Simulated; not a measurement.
**LaH3: density, localisation and related maps**

```
La H
1.0
     7.84845    0.00000    0.54312
     0.00000    8.71795    0.00000
    -1.99043    0.00000    3.34360
La H
4 12
Direct
  0.00000 0.22162 0.00000
  0.50000 0.72162 0.00000
  0.00000 0.77838 0.00000
  0.50000 0.27838 0.00000
  0.37112 0.50000 0.13572
  0.87112 0.00000 0.13572
  0.12888 0.00000 0.86428
  0.62888 0.50000 0.86428
  0.33619 0.79581 0.34995
  0.83619 0.29581 0.34995
  0.16381 0.29581 0.65005
  0.66381 0.79581 0.65005
  0.16381 0.70419 0.65005
  0.66381 0.20419 0.65005
  0.33619 0.20419 0.34995
  0.83619 0.70419 0.34995
```

Space group C2/m; a cell that goes back to a database of computed crystals (as listed there, or changed since), not necessarily the ambient phase; started from the AlCl3-12 prototype, which need not be the ambient phase.

All numbers below come from DFT, r2SCAN+rVV10, plane waves, PAW.

The density is the valence pseudo-density of a PAW calculation; it isn't the true density close to the nuclei.

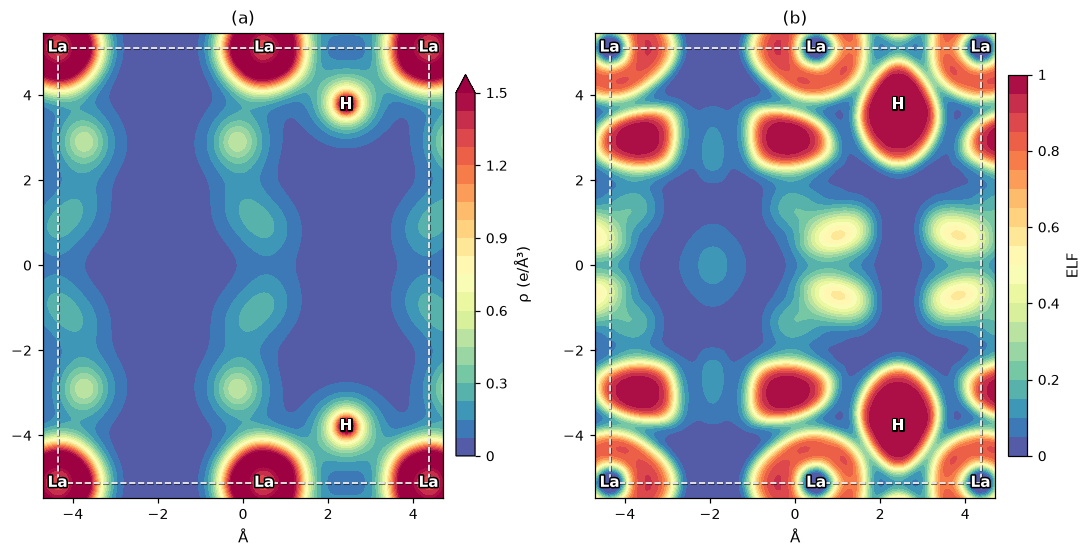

Figure 1. (a) valence pseudo-density; (b) electron localisation function on the (101) plane of the conventional cell.

Q: Describe what can be read from this map.

A: Atoms in the plane: La and H.
Atoms just off the plane (H, 0.5 Å away) can leave unmarked features too.
La–H (2.35 Å): ρ at the midpoint is about 0.45 e/Å³; the ELF climbs to about 1 towards the hydrogen: a hydride-like H with a filled shell, bound largely ionically.
Between the atoms the lowest density in this plane is 0.006 e/Å³.
The features right at La lie inside the PAW spheres, where the map follows smoothed inner orbitals and isn't to be read closely.

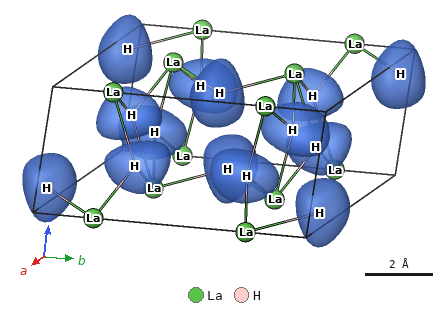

Figure 2. Isosurface of the ELF at 0.75 (blue), seen slightly off an axis. Core shells and regions of very low density are left out. Sticks mark near contacts.

Q: What do the ELF domains correspond to?

A: The ELF exceeds this value in twelve regions around hydrogen nuclei, counted in one cell of 16 atoms. Regions shared between cells count once.

Q: Metal or insulator at this level of theory?

A: It is gapped, with a Kohn–Sham gap of 1.6 eV at the computed k-points, an upper bound to the gap of this method.

Run time: the r2SCAN+rVV10 relaxation behind this (8 atoms in its input) needed 54 s on 2 threads of AMD EPYC 7R13 (Zen 3), with a peak memory of 0.97 GiB. Launch command: `dft run input.yaml --threads 2 --pin off --max-ram 29491MiB --backend cpu --events-out ev --progress --plain --runs-dir out`. The host was shared, and the program was a development build.
